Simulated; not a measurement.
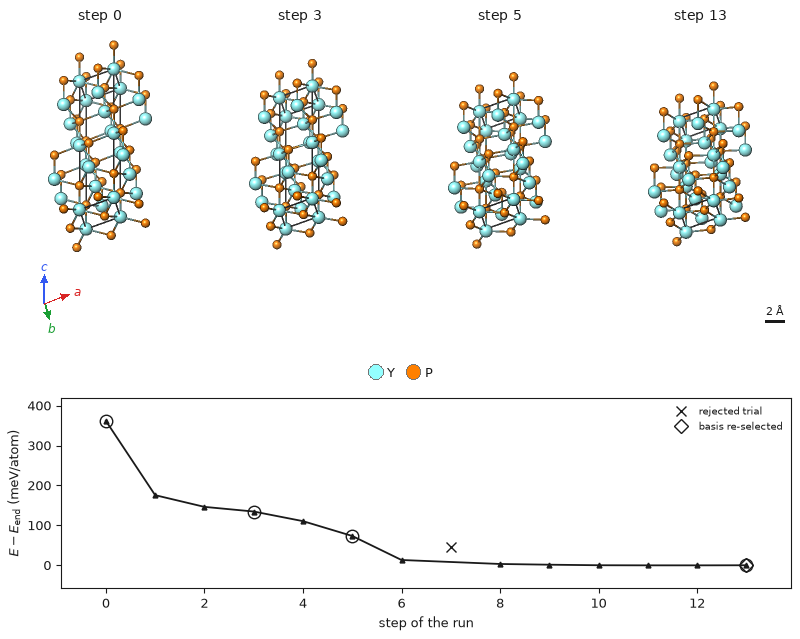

Frames of a relaxation of a crystal of YP (built on the 4H polytype type), marked on the history of the run. Style: ball-and-stick. Shown: the cell of the calculation, from a free direction.

Level of theory: DFT, PBEsol, plane waves, PAW.

Input
```yaml
crystal:
  lattice:
    - [4.7074293877, 0.0, 0.0]
    - [-2.3537146938, 4.0767534363, 0.0]
    - [0.0, 0.0, 15.3744643802]
  atoms:
    - { symbol: "Y", position: [0.0, 0.0, 0.0] }
    - { symbol: "Y", position: [0.3333333333, 0.6666666667, 0.25] }
    - { symbol: "Y", position: [0.0, 0.0, 0.5] }
    - { symbol: "Y", position: [0.6666666667, 0.3333333333, 0.75] }
    - { symbol: P, position: [0.0, 0.0, 0.1875] }
    - { symbol: P, position: [0.3333333333, 0.6666666667, 0.4375] }
    - { symbol: P, position: [0.0, 0.0, 0.6875] }
    - { symbol: P, position: [0.6666666667, 0.3333333333, 0.9375] }
kpoints:
  mp_grid: { grid: [6, 6, 2] }
hamiltonian:
  xc: pbesol
scf:
  occupations: { method: fermi_dirac, width: 0.03 }
relax:
  f_tol: 0.01
  cell: {}
  max_steps: 120
```

Launched with:
```bash
dft run input.yaml --threads 4 --pin off --max-ram 4608MiB --backend cpu --events-out ev --progress --plain --runs-dir out
```

What happens along the run?

Answer. After 11 accepted moves (13 points after the start) the energy has fallen by 362 meV per atom. The largest force component goes from 0.16 to 0.0011 eV/Å. The pressure goes from −8.23 to 0.00 GPa. The line search rejected the trial step at point 7 of the run, counted from 0. At 1 point the geometry stayed and the basis and grid were re-selected for the new cell (energy shift of 0.2 meV per atom at most each time). The largest moves relative to the cell, 0.42 Å, are those of P6 and P8. P8 goes along +c. Largest moves by element: P 0.42 Å, Y 0.40 Å. Cell: a = b 4.707 → 4.693 Å (−0.3 %), c 15.374 → 10.934 Å (−28.9 %). Volume −29.3 %. Some distances before and after: Y1–P7 4.805 → 2.678 Å, Y1–P8 2.883 → 2.712 Å, Y1–P5 2.883 → 2.789 Å, Y2–P6 2.883 → 2.870 Å. New near contacts form, among them: Y1–P7 (4.80 → 2.68 Å), Y3–P5 (4.80 → 2.68 Å). Bond angles that change, for instance: P6–Y3–P7 109.5° → 87.4°, Y2–P6–Y3 109.5° → 87.4°, Y1–P5–Y2 109.5° → 88.5°. The space group stays P6_3mc (No. 186). Cost: 44 s on 4 threads of Arm Neoverse V1, on a shared host, peak memory 0.66 GiB. Energy changes below include the shifts from bases selected anew. From step 0 to 3: Y atoms move most (0.10 Å), volume −19.7 %, energy −227 meV per atom. From step 3 to 5: Y and P atoms move most (0.15 Å), volume −3.9 %, energy −61.2 meV per atom. From step 5 to 13: P atoms move most (0.25 Å), volume −8.4 %, energy −73.4 meV per atom.

| step | E − E(0), meV/atom | largest force component, eV/Å | pressure, GPa | volume, Å³/atom | note |
| --- | --- | --- | --- | --- | --- |
| 0 | 0.00 | 0.1618 | -8.23 | 36.881 |  |
| 1 | -186.16 | 0.0580 | -3.51 | 32.096 |  |
| 2 | -215.51 | 0.1244 | 1.11 | 29.374 |  |
| 3 | -227.18 | 0.1177 | 0.06 | 29.618 |  |
| 4 | -251.27 | 0.3104 | -0.62 | 29.238 |  |
| 5 | -288.40 | 0.5175 | -0.87 | 28.461 |  |
| 6 | -348.63 | 0.3296 | -1.23 | 27.249 |  |
| 7 | -315.14 | 1.2263 | 1.66 | 25.887 | rejected |
| 8 | -358.62 | 0.2750 | -0.46 | 26.552 |  |
| 9 | -360.43 | 0.1675 | 0.88 | 25.843 |  |
| 10 | -361.79 | 0.0635 | -0.26 | 26.092 |  |
| 11 | -362.05 | 0.0120 | 0.01 | 26.059 |  |
| 12 | -362.06 | 0.0012 | 0.01 | 26.074 |  |
| 13 | -361.84 | 0.0011 | 0.00 | 26.074 | same geometry, new basis |
